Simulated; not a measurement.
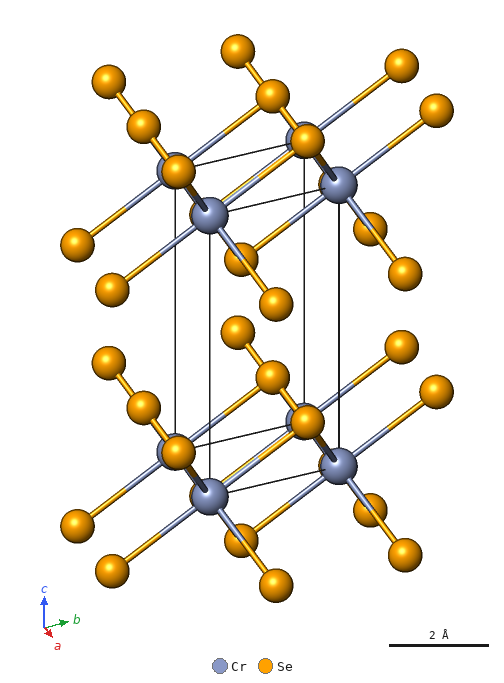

Ball-and-stick representation of a periodic structure, projected slightly off an axis. The lines enclose the conventional unit cell; boundary atoms appear with their images. The bonded neighbours beyond the faces are included.

CrSe2, cadmium iodide (CdI₂, 1T) type, space group P-3m1 (No. 164), a = 3.503 Å, b = 3.503 Å, c = 5.919 Å, α = 90.00°, β = 90.00°, γ = 120.00°. The structure was taken from a structure type filled with these elements by a generator (whether the compound takes this form wasn't checked). Earlier steps of the study, as a rule a relaxation of our own, may have changed the cell and positions, so they can lie some per cent off the listed ones. The program was used for an electronic-structure calculation on it.

This one geometry was computed with an electronic-structure code (DFT, plane waves, PAW) at four levels of theory: PBEsol, PBE with spin-orbit coupling, r2SCAN and LDA.

Question: Which level gives the highest pressure at this volume, and what does that say about its equilibrium volume?

Answer: Highest: PBE with spin-orbit coupling (0.1 GPa) and r2SCAN (0.2 GPa), which points to the largest equilibrium volume. Lowest, with the smallest volume: LDA (-7.0 GPa). Levels within 0.5 GPa of each other can't be told apart.

Question: How does the band gap change with the level of theory?

Answer: All levels give a metal.

Question: Collect the results in a table.

Answer:
| level | cutoff (eV) | k-mesh of the run's cell | gap (eV) | pressure (GPa) | absolute moment (μB/atom) |
| --- | --- | --- | --- | --- | --- |
| PBEsol | 420 | 12×12×6 | metal | -4.1 | 1.04 |
| PBE with spin-orbit coupling | 420 | 12×12×6 | metal | 0.1 | 1.05 |
| r2SCAN | 500 | 12×12×6 | metal | 0.2 | 1.18 |
| LDA | 420 | 12×12×6 | metal | -7.0 | 0.99 |

Gaps are taken on the k-mesh or band path of each run.

Wall-clock times with 3 atoms in the input: PBEsol single point, 8.9 s; LDA single point, 9 s; r2SCAN single point, 46 s; PBE single point with spin-orbit coupling, 86 s. They ran on 2 threads of Arm Neoverse V2. Launch command: `dft run input.yaml --threads 2 --pin off --max-ram 2662MiB --backend cpu --events-out ev --progress --plain --runs-dir out`. This isn't a like-for-like benchmark. The hosts were shared with other jobs. The program was a development build.
